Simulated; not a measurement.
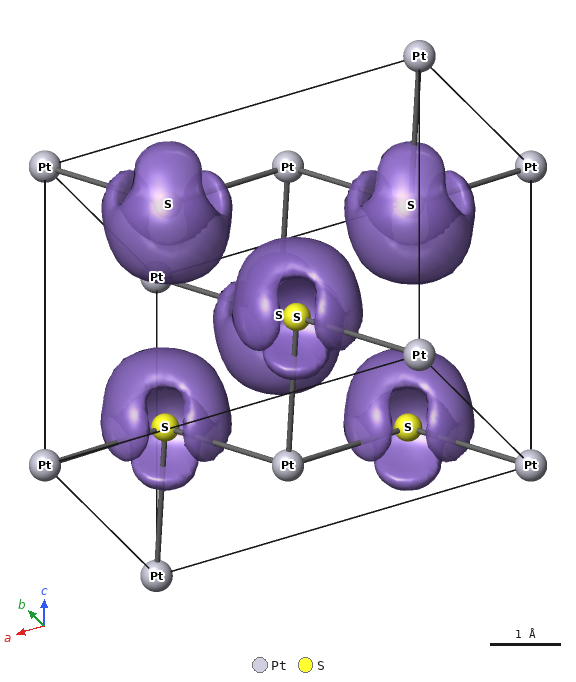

Figure 1: PtS2. Isosurface of the electron localisation function at 0.8 (purple), seen at an oblique angle. Core shells and regions of very low density are left out. Sticks mark near contacts.

Space group C2/m; started from the 1T (CdI2) bulk prototype, which need not be the ambient phase; changed on purpose from its base cell (uniaxial x strain -5.4%); computed pressure about 10 GPa in this cell.

Level of theory: DFT, PBE, plane waves, PAW.

Input file:

```
crystal:
  lattice:
    - [3.3622199912, 0.0, 0.0]
    - [-1.6811099956, 3.0766778587, 0.0]
    - [0.0, 0.0, 5.122711055]
  atoms:
    - { symbol: Pt, position: [0.0, 0.0, 0.0] }
    - { symbol: S, position: [0.3279002915, 0.655800583, 0.2482640008] }
    - { symbol: S, position: [0.6720997085, 0.344199417, 0.7517359992] }
kpoints:
  mp_grid: { grid: [12, 12, 6] }
  band_path:
    path:
      - [0.0, 0.0, 0.0]
      - [0.5, 0.0, 0.0]
      - [0.3333333333, 0.3333333333, 0.0]
      - [0.0, 0.0, 0.5]
      - [0.5, 0.0, 0.5]
      - [0.3333333333, 0.3333333333, 0.5]
      - [0.0, 0.25, 0.3333333333]
      - [0.184896, 0.0, -0.247396]
      - [0.0, 0.278646, 0.309896]
    npoints: 1
hamiltonian:
  xc: pbe
scf:
  occupations: { method: fermi_dirac, width: 0.02 }
  n_extra_bands: 4
output:
  forces: true
  stress: true
  eigenvalues: true
  write_density: true
  write_potential: true
  elf: true
  volumetric_format: npy
```

Launched as:

```sh
dft run input.yaml --threads 4 --pin off --max-ram 3686MiB --backend cpu --events-out ev --progress --plain --runs-dir out
```

Below, planes, directions and counts refer to the conventional cell (a = 6.15 Å, b = 3.36 Å, c = 5.12 Å, α = 90.00°, β = 90.00°, γ = 90.00°).

**What do the ELF domains correspond to?**

The ELF exceeds this value in four regions wrapped around S (the valence shell of each), counted in one cell of 6 atoms. Regions shared between cells count once. Profiles from the grid: Pt–S (2.36 Å): the ELF peaks at about 0.85 in the valence shell of S, 0.8 Å from its nucleus, and is about 0.45 at the midpoint.

Cost: the PBE single point behind this (3 atoms in its input) took 2.1 s on 4 threads (processor not recorded). The program was a development build.
